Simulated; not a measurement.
```cif
data_structure
_symmetry_space_group_name_H-M 'P 1'
_symmetry_Int_Tables_number 1
_cell_length_a 3.2373
_cell_length_b 3.2373
_cell_length_c 31.8985
_cell_angle_alpha 90.000
_cell_angle_beta 90.000
_cell_angle_gamma 120.000
_cell_volume 289.52
loop_
_atom_site_label
_atom_site_type_symbol
_atom_site_fract_x
_atom_site_fract_y
_atom_site_fract_z
_atom_site_occupancy
Zn1 Zn 0.00000 0.00000 0.29782 1
H1 H 0.66667 0.33333 0.23527 1
H2 H 0.33333 0.66667 0.36037 1
O1 O 0.33333 0.66667 0.33005 1
O2 O 0.66667 0.33333 0.26559 1
```

A structure generated by program, which may or may not match a known phase.

Method: DFT PBE, scalar-relativistic, plane waves, PAW.

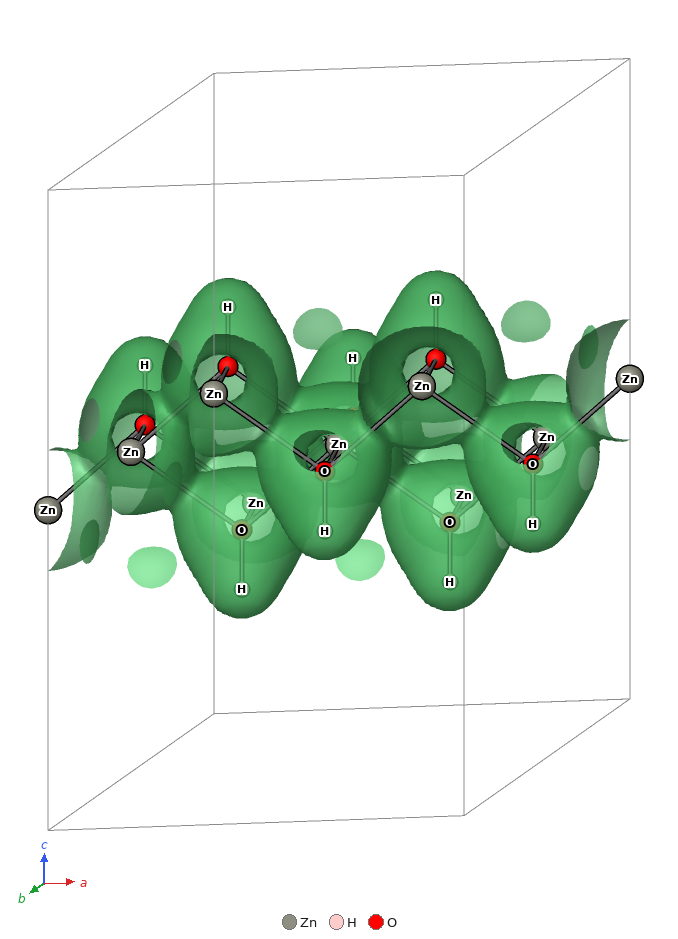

ZnH2O2. Isosurface of the valence electron density at 0.3 e/Å³ (green), seen at an oblique angle. Sticks mark near contacts.

The density is the valence pseudo-density of a PAW calculation; it isn't the true density close to the nuclei.

**What does this surface tell about the bonding?**

At this value the density is joined into sheets; it holds about 90 % of the electrons treated as valence. It bridges the shortest O–H (0.97 Å) and Zn–O (2.13 Å) contacts, where the density stays above the isovalue. On the grid the lowest density along these lines, outside the cores, is 2.2 e/Å³ (O–H, 0.97 Å) and 0.41 e/Å³ (Zn–O, 2.13 Å).

**Metal or insulator at this level of theory?**

It is gapped, with a Kohn–Sham gap of 2.4 eV at the computed k-points, an upper bound to the gap of this method.

The PBE cell relaxation behind this (5 atoms in its input) took 48 s of wall time on one thread of Intel Xeon Platinum 8259CL (Skylake/Cascade Lake), with a peak memory of 0.58 GiB. The command was `dft run input.yaml --threads 1 --pin off --max-ram 2048MiB --backend cpu --events-out ev --progress --plain --runs-dir out`. The host was shared with other jobs. The program was a development build.
